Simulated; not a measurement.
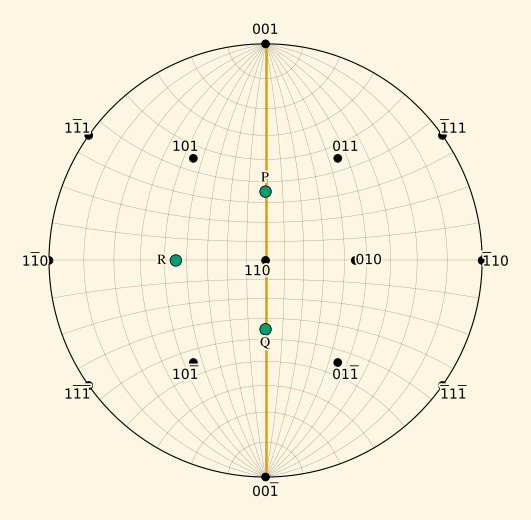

Crystal: NdMg3, the input geometry of an electronic-structure calculation (not necessarily at equilibrium). Stereographic projection of plane normals (upper hemisphere) centred on (1 1 0). The drawing is computed from the coordinates (standard cell, symmetry found to 0.002 Å).

a = 7.416 Å, b = 7.416 Å, c = 7.416 Å, α = 90.00°, β = 90.00°, γ = 90.00°.

Q: Index the poles marked P, Q, R.

A: P is (1 1 1), 35.3° from the centre; Q is (1 1 −1), 35.3° from the centre; R is (1 0 0), 45.0° from the centre.

Q: Which zone does the coloured great circle trace?

A: The zone [1 −1 0]: its poles satisfy h − k = 0.

Q: What is the angle between the normals of (0 0 1) and (1 −1 −1), and what are their d_hkl = 1/|g|?

A: 125.3°; d = 7.416 Å and 4.281 Å.

A run of the PBEsol single point behind this (4 atoms in its input) needed 53 s of wall time on 4 threads (processor not recorded). The program was a development build.
